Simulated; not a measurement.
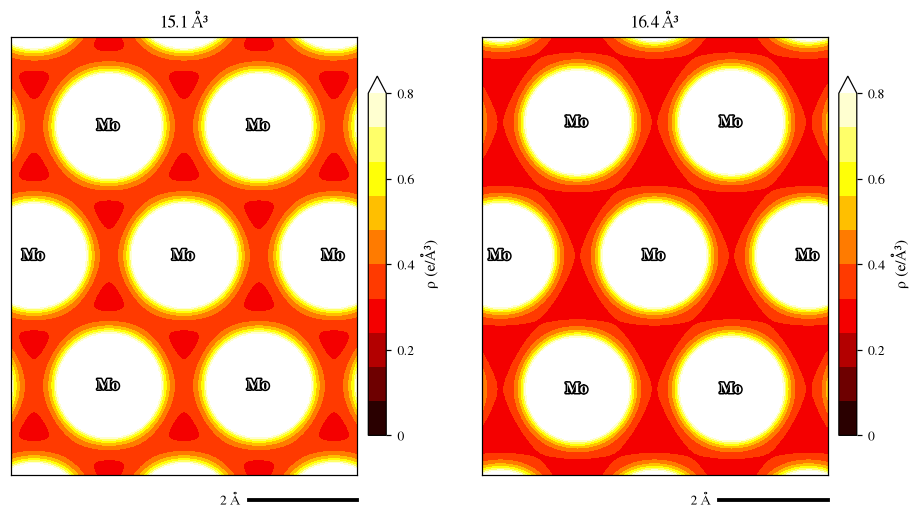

Mo. The valence electron density of cells scaled evenly to different volumes (given per atom above each panel), on the (111) plane of each (indices in the axes of the cell below), at one length scale and on one colour scale.

Computed without spin polarisation.

Theory: DFT, PBE, PAW with the program's default frozen-core files, scalar-relativistic.

The largest cell:

```
Mo
1.0
     0.00000    2.01430    2.01430
     2.01430    0.00000    2.01430
     2.01430    2.01430    0.00000
Mo
1
Direct
  0.00000 0.00000 0.00000
```

| volume (Å³/atom) | Mo–Mo contact in the plane (Å) | ρ at its midpoint (e/Å³) | pressure (GPa) | 
| --- | --- | --- | --- |
| 15.07 | 2.773 | 0.354 | 16.6 | 
| 16.03 | 2.830 | ? | ? | 
| 16.35 | 2.849 | 0.316 | −4.5 | 

### Estimate the missing row, and compare with the calculation.

Over the known rows ln ρ falls by 1.49 per Å of Mo–Mo distance (the line through the two), which gives 0.325 e/Å³ at 2.830 Å; the calculation gives 0.325 e/Å³. For the pressure, a straight line in volume between the neighbouring rows gives 0.8 GPa; the calculation gives 0.0, lower because pressure rises ever faster on compression.

Cost: 3 timed runs behind this took 2.8 to 5 s of wall time each, on one thread of Arm Neoverse V2. Launch command: `dft run input.yaml --threads 1 --pin off --max-ram 2048MiB --backend cpu --events-out ev --progress --plain --runs-dir out`. The hosts were shared with other jobs. The program was a development build.
